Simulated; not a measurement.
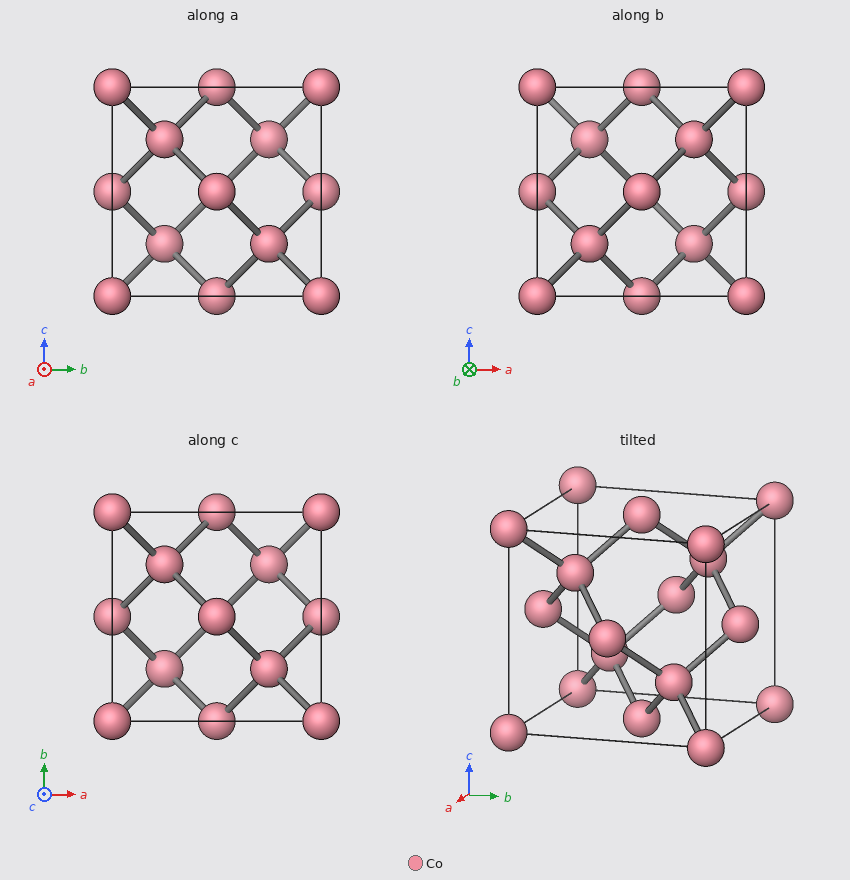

A ball-and-stick rendering, viewed along the a axis, along the b axis, along the c axis and slightly off an axis. Atoms at the boundary of the conventional unit cell (the box) are drawn once for each face, edge or corner they touch.

Lattice parameters: a = 5.1504 Å, b = 5.1504 Å, c = 5.1504 Å, α = 90.000°, β = 90.000°, γ = 90.000°.

Give the atomic positions as a CIF in P1 with every atom of the cell.

```cif
data_structure
_symmetry_space_group_name_H-M 'P 1'
_symmetry_Int_Tables_number 1
_cell_length_a 5.1504
_cell_length_b 5.1504
_cell_length_c 5.1504
_cell_angle_alpha 90.000
_cell_angle_beta 90.000
_cell_angle_gamma 90.000
_cell_volume 136.62
loop_
_atom_site_label
_atom_site_type_symbol
_atom_site_fract_x
_atom_site_fract_y
_atom_site_fract_z
_atom_site_occupancy
Co1 Co 0.7500 0.7500 0.2500 1
Co2 Co 0.0000 0.5000 0.5000 1
Co3 Co 0.7500 0.2500 0.7500 1
Co4 Co 0.0000 0.0000 0.0000 1
Co5 Co 0.2500 0.7500 0.7500 1
Co6 Co 0.5000 0.5000 0.0000 1
Co7 Co 0.2500 0.2500 0.2500 1
Co8 Co 0.5000 0.0000 0.5000 1
```

Origin of the cell: a structure type filled with this element by a generator (whether the element takes this form wasn't checked). Earlier steps of the study may have refined or changed the cell and positions. It was run through an electronic-structure code as a DFT input.

At this level of theory the cell isn't at rest (stretched, at -11 GPa), so its distances can differ from those at equilibrium, the more so the softer the solid.

Timing: the revPBE equation of state behind this (2 atoms in its input) took 0.73 s of wall time on 2 threads of Intel Xeon 6975P-C (Granite Rapids). The host was shared, and the program was a development build.
